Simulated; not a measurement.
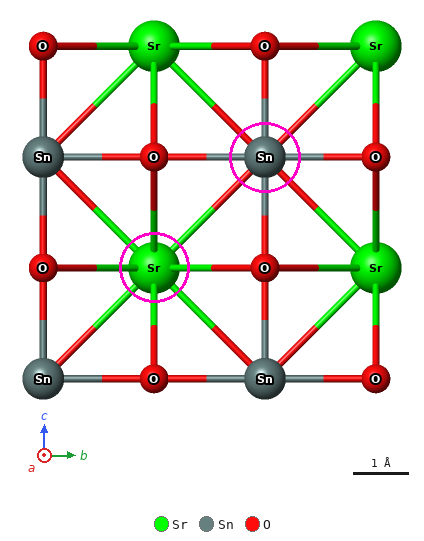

Perfect SrSnO3. A ball-and-stick model of the atoms within 5.2 Å of one point, in a slice 4.2 Å thick across the line of sight, seen along the a axis.

All numbers below come from an electronic-structure code, DFT, PBEsol, PAW, plane waves. Settings: plane-wave cutoff 420 eV; k-point mesh 1 × 1 × 1; mesh shifted by (0.25, 0.25, 0.25); no spin polarisation. Fermi-Dirac smearing of 0.01 eV. The axes drawn are those of the host's conventional cell.

A tin atom is replaced by strontium and a strontium atom is replaced by tin, the two sites 3.5 Å apart at the ringed places, in charge state 0. The supercell has 40 sites, and the atoms are relaxed at the host's cell.

**Predict the relaxed surroundings of the defect.**

In the host the Sn atom has 6 O at 2.03 Å; the Sr atom ends with 6 O at 2.28 to 2.40 Å. In the host the Sr atom has 12 O at 2.87 Å; the Sn atom ends with 6 O at 2.08 to 2.21 Å. Of the host's atoms, an oxygen atom moves furthest from its site, by 1.07 Å. The Sr atom itself moves 0.06 Å from where it was put. The Sn atom itself moves 0.40 Å from where it was put.

The relaxed defect, seen from the same direction:

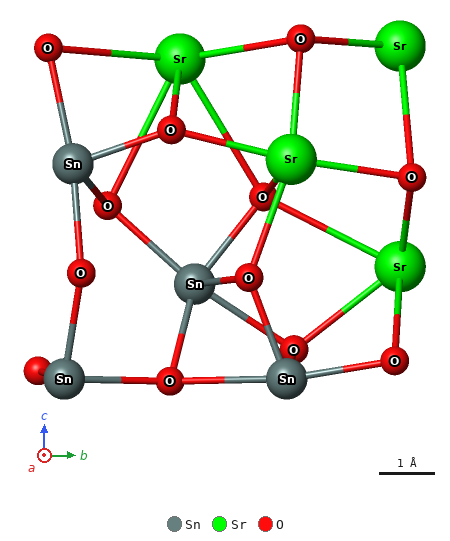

Limits of the set-up: the periodic images lie only 8.1 Å apart, so the values are limited by the cell's size.

Timing: the PBEsol relaxation behind this (40 atoms in its input) took 2.8 min of wall time on 7 threads of Arm Neoverse V2. Command: `dft run in.yaml --threads 7 --pin off --max-ram 13300MiB --runs-dir r --events-out ev --progress --plain`. The machine was shared, and the program was a development build.
